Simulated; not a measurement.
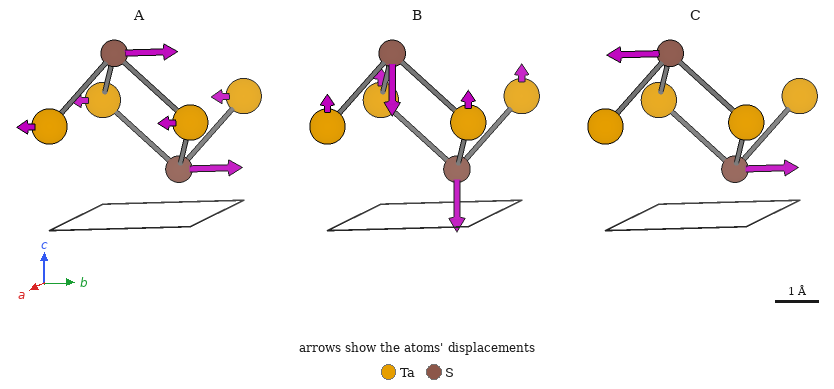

Three optical modes of a free-standing layer of TaS2 (a generated structure) at the zone centre, in no order (one member of each degenerate set). Displacements are drawn as purple arrows; their common scale and sign are arbitrary. The picture is a ball-and-stick view of the cell of the calculation, outlined in the plane, without the vacuum, seen slightly off an axis.

Theory: DFT PBE, scalar-relativistic, plane waves, PAW. (plane-wave cutoff 420 eV; k-point mesh 18 × 18 × 1; occupations fermi dirac; smearing width 0.15 eV; no spin polarisation)

The frequencies depend somewhat on the k-mesh and the smearing.

**Rank the modes by frequency, softest first.**

A (201 cm⁻¹), C (255 cm⁻¹), B (361 cm⁻¹). A, E_u: The S sublattice moves against the Ta sublattice, along b of the drawn cell; the kinetic energy is shared as S 74 %, Ta 26 %. C, E_g: The Ta atoms stay at rest; all motion is along b of the drawn cell; atoms of one kind move against one another, with no net shift of their sublattice. B, A₂u: The S sublattice moves against the Ta sublattice, along c of the drawn cell; the kinetic energy is shared as S 74 %, Ta 26 %. The crystal is metallic in this run.

Limits of the set-up: the cell has an odd number of electrons but was run without spin polarisation; an odd number of electrons was run without spin polarisation, which fails if the electron would localise.

Timing: the PBE phonon run behind this took 15 min of wall time on one thread of Intel Xeon 6975P-C (Granite Rapids), with a peak memory of 1.9 GiB. Command: `dft run input.yaml --threads 1 --pin off --max-ram 3072MiB --backend cpu --events-out ev --progress --plain --runs-dir out`. The host was shared with other jobs. The program was a development build.
